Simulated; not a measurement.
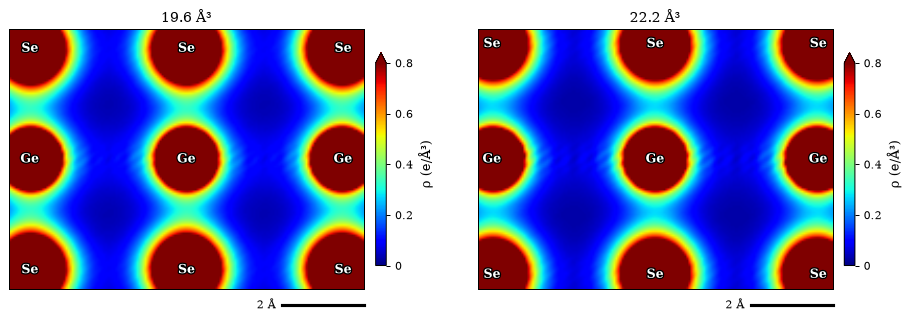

GeSe. The valence electron density of cells scaled evenly to different volumes (given per atom above each panel), on the (11̄0) plane of each (indices in the axes of the cell below), at one length scale and on one colour scale.

Started from the rocksalt prototype, which need not be the ambient phase.

Computed with DFT, HSE06, plane waves, PAW.

The density is the valence pseudo-density of a PAW calculation; it isn't the true density close to the nuclei.

The largest cell:

```cif
data_structure
_symmetry_space_group_name_H-M 'P 1'
_symmetry_Int_Tables_number 1
_cell_length_a 3.9752
_cell_length_b 3.9752
_cell_length_c 3.9752
_cell_angle_alpha 60.000
_cell_angle_beta 60.000
_cell_angle_gamma 60.000
_cell_volume 44.42
loop_
_atom_site_label
_atom_site_type_symbol
_atom_site_fract_x
_atom_site_fract_y
_atom_site_fract_z
_atom_site_occupancy
Ge1 Ge 0.00000 0.00000 0.00000 1
Se1 Se 0.50000 0.50000 0.50000 1
```

| volume (Å³/atom) | Ge–Se contact in the plane (Å) | ρ at its midpoint (e/Å³) | pressure (GPa) | 
| --- | --- | --- | --- |
| 19.65 | 2.698 | 0.344 | 9.6 | 
| 20.27 | 2.727 | ? | ? | 
| 22.21 | 2.811 | 0.284 | 0.0 | 

Estimate the missing row, and compare with the calculation.

Over the known rows ln ρ falls by 1.70 per Å of Ge–Se distance (the line through the two), which gives 0.327 e/Å³ at 2.727 Å; the calculation gives 0.325 e/Å³. For the pressure, a straight line in volume between the neighbouring rows gives 7.3 GPa; the calculation gives 6.5, lower because pressure rises ever faster on compression.

Cost: 3 timed runs behind this (HSE06 single point; inputs of 2 atoms) needed 26 to 32 s of wall time each, on one NVIDIA H100 GPU, with 2 threads of AMD EPYC 7R13 (Zen 3). The hosts were shared, so the times are rough. The program was a development build.
